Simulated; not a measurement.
# A series of single points on Cr

System: Cr (2 atoms in the cell).
Method: DFT, revPBE, plane waves (420 eV) with PAW, scalar-relativistic, spin-polarised.

The 6 runs differ only in the geometry, by an even scaling of the cell at fixed fractional positions.

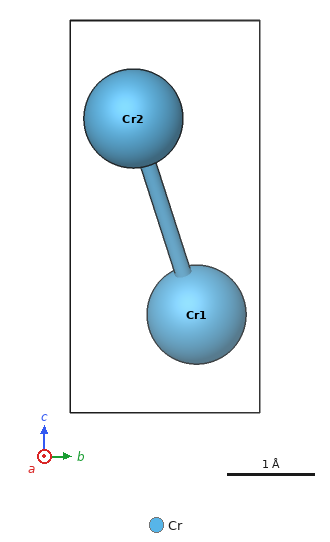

Figure 1. The structure of run 4 (ball-and-stick view of the cell of the calculation, along the a axis; atoms are numbered from 1 in the order of the input).

**Input of run 4**
```yaml
crystal:
  lattice:
    - [2.5308371102, 0.0, 0.0]
    - [-1.2654185551, 2.1917692302, 0.0]
    - [0.0, 0.0, 4.5381467138]
  atoms:
    - { symbol: Cr, position: [0.3333333333, 0.6666666667, 0.25], spin: 1.5 }
    - { symbol: Cr, position: [0.6666666667, 0.3333333333, 0.75], spin: 1.5 }
hamiltonian:
  xc: revpbe
  pseudopotentials:
    kind: paw
    paw:
      Cr: "pseudopotentials/Cr.paw"
basis:
  ecutwfc: 420
  fft_grid_basis: typed
kpoints:
  mp_grid: { grid: [16, 16, 8], shift: [0, 0, 0] }
magnetization:
  spin_polarized: true
scf:
  occupations: { method: fermi_dirac, width: 0.05 }
  lower_state_search: "off"
output:
  stress: true
```

Run 5 differs from it as follows:
```diff
-    - [2.5308371102, 0.0, 0.0]
-    - [-1.2654185551, 2.1917692302, 0.0]
-    - [0.0, 0.0, 4.5381467138]
+    - [2.5628764242, 0.0, 0.0]
+    - [-1.2814382121, 2.2195160901, 0.0]
+    - [0.0, 0.0, 4.5955977078]
```

**Results, with one run withheld**

```csv
run,volume per atom (Å³),"free energy per atom, from the lowest run given (meV)",pressure (GPa)
1,10.650,153.09,37.59
2,11.618,14.78,10.08
3,12.102,0.00,0.05
4,12.587,12.61,−8.11
5,13.071,?,?
6,13.555,100.43,−20.10
```

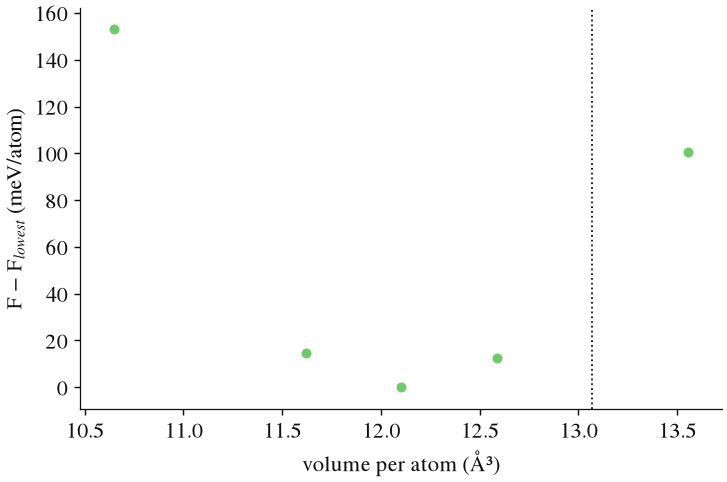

Figure 2. Free energy per atom of the runs given; the dotted line marks run 5.

Estimate the energy of run 5 from the others.

A cubic polynomial in V^(−2/3) (the Birch–Murnaghan form), fitted to the 5 runs given, misses them by under 0.01 meV per atom. With x = V^(−2/3) − 0.19039 Å⁻², it reads F = 0.26982 + 755.45 x + 5.324e+05 x² + 2.2019e+05 x³ (meV per atom). At run 5 it gives 47.46 meV per atom, and the run itself gives 47.50. The slope of the fit gives a pressure −dF/dV of −14.74 GPa there, and the run prints −14.74 GPa. The fit has its minimum at 12.105 Å³ per atom, where V d²F/dV² gives 225 GPa. Cell shape and fractional positions are held, so this is the stiffness under even scaling; the relaxed bulk modulus wasn't computed.

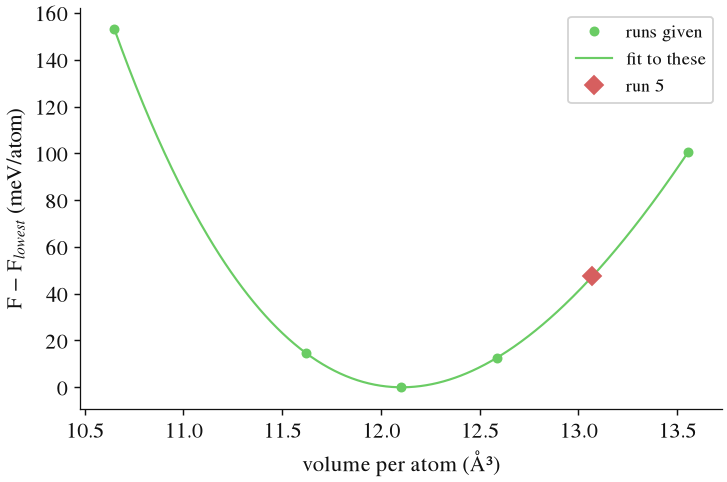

Figure 3. The fit and the withheld run.

**Output, shortened to warnings, some set-up lines, iterations and results (run 5)**
```
WARN: the starting moments were not kept: the SCF closed with an absolute magnetisation of 4.9e-6 μB, where they sum to 3 μB in size (2 sites). That is at most 0.1 of that sum. Measured as dr2_m measures the in/out step, that magnetisation stands 9.5e-12 eV from none, at or under the dr2_threshold of 1.0e-7 eV: it is no larger than a step whose dr2_m would equal this threshold. The system may …
Basis set: ecut = 420 eV, 513 PW (Γ)
Symmetry: 24 space group operations
k-points: 150 of 2048
Initial density: superposition of atomic densities (chi_scale 0.1, normalization cell)
[...]
SCF iter   1: F=—  HF=-6763.710743 eV  |F-HF|=—  |Δ(HF+E_count)|=         —  Δρ=1.97e-1 (↑1.97e-1 ↓5.43e-2)  dr2=1.21e1  dr2_m=1.80e0  M=1.381 μB ∫|m|=1.381 μB  β_m=0.30  …
SCF iter   2: F=—  HF=-6761.503791 eV  |F-HF|=—  |Δ(HF+E_count)|=    2.21e0  Δρ=1.04e-1 (↑1.04e-1 ↓3.39e-2)  dr2=3.01e0  dr2_m=7.06e-1  M=1.494 μB ∫|m|=1.494 μB  β_m=0.30  …
SCF iter   3: F=—  HF=-6760.882766 eV  |F-HF|=—  |Δ(HF+E_count)|=   6.21e-1  Δρ=3.95e-2 (↑3.05e-2 ↓3.95e-2)  dr2=9.80e-2  dr2_m=2.39e-1  M=1.594 μB ∫|m|=1.595 μB  β_m=0.30  …
SCF iter   4: F=—  HF=-6760.861884 eV  |F-HF|=—  |Δ(HF+E_count)|=   2.09e-2  Δρ=3.42e-2 (↑3.42e-2 ↓2.56e-2)  dr2=1.95e-2  dr2_m=2.12e-1  M=1.424 μB ∫|m|=1.425 μB  β_m=0.30  …
SCF iter   5: F=—  HF=-6760.881187 eV  |F-HF|=—  |Δ(HF+E_count)|=   1.93e-2  Δρ=2.60e-2 (↑2.41e-2 ↓2.60e-2)  dr2=9.65e-4  dr2_m=1.50e-1  M=1.324 μB ∫|m|=1.325 μB  β_m=0.30  …
[... 14 lines ...]
SCF iter  20: F=—  HF=-6760.992362 eV  |F-HF|=—  |Δ(HF+E_count)|=   6.67e-6  Δρ=5.70e-5 (↑5.70e-5 ↓4.07e-5)  dr2=1.41e-7  dr2_m=5.04e-7  M=-0.002 μB ∫|m|=0.002 μB  β_m=0.91  …
SCF iter  21: F=-6760.992363 eV  HF=-6760.992363 eV  |F-HF|=2.35e-8  |Δ(HF+E_count)|=   1.12e-6  Δρ=1.02e-5 (↑1.02e-5 ↓8.47e-6)  dr2=1.09e-9  dr2_m=2.03e-8  M=-0.001 μB …
SCF iter  22: F=-6760.992363 eV  HF=-6760.992363 eV  |F-HF|=3.29e-10  |Δ(HF+E_count)|=   5.05e-8  Δρ=1.81e-6 (↑1.35e-6 ↓1.81e-6)  dr2=3.44e-10  dr2_m=4.96e-10  M=-0.000 μB …
SCF iter  23: F=-6760.992363 eV  HF=-6760.992363 eV  |F-HF|=5.46e-12  |Δ(HF+E_count)|=   1.27e-9  Δρ=2.16e-7 (↑1.24e-7 ↓2.16e-7)  dr2=3.81e-12  dr2_m=6.11e-12  M=0.000 μB …
SCF 1 converged in 23 iterations: F = -6760.992363 eV  dr2 = 3.81e-12
SCF converged after 23 iterations
Magnetization: 0.0000 μB (14.0000 up, 14.0000 down)
Absolute magnetization: 0.0000 μB (∫|ρ↑−ρ↓|, with the PAW one-centre terms)
Spin contamination: 0.0000 ħ² per cell (⟨S²⟩ above its minimum at these occupations)
Per-site moments (μB) at R_I (Å): [(1.7378431575434138e-6, 1.0571865249783505), (1.7378431576461877e-6, 1.0571865249783505)]
Free energy (F): -6760.992363 eV
Harris-Foulkes:  -6760.992363 eV  (|F-HF|=5.46e-12)
Internal energy: -6760.962165 eV  (E = F + TS)
E sigma→0 (E₀):  -6760.977264 eV
Entropy (-TS):   -0.030198 eV (-15.099 meV/atom)
Fermi energy:    16.737958 eV
--- Per-component energies (eV) ---
  E_band       = -355.023253
  E_kinetic    = 681.666761
  E_local      = -2576.098892  (includes V_loc(G=0)·N_el)
  E_nonlocal   = 155.480286
  E_hartree    = 1107.614299
  E_xc         = -278.293169
  E_vxc        = -354.464223  (∫ρ·V_xc dr)
  E_paw        = -2395.407050  (= ΣΔE_a)
  E_vpaw       = -476.836316  (= ΣTr[D̂ρ^β])
  E_aug_tail   = 0.000660  (compensation charges beyond the density's cutoff)
  E_ewald      = -3455.852212
  E_core_change = -0.072849  (= ΣΔE_core)
  E_smearing   = -0.030198  (= −TS)
  E_closure    = 0.000000  (closes the sum)
  Σ components = -6760.992363   (vs F -6760.992363, Δ=0.00e0)
--- Stress (GPa, compression-positive) ---
      -15.341252      -0.000000       0.000000
        0.000000     -15.341252       0.000000
        0.000000       0.000000     -13.535697
  P = ⅓ Tr σ = -14.7394 GPa (-147.394 kbar)
```

Warnings of the run: starting moments were lost or changed.

Timing: 6 timed runs behind this (revPBE equation of state; inputs of 2 atoms) took 6.7 to 9.9 s of wall time each (median 8.1 s), on 2 threads of Arm Neoverse V2. The hosts were shared, and the program was a development build.
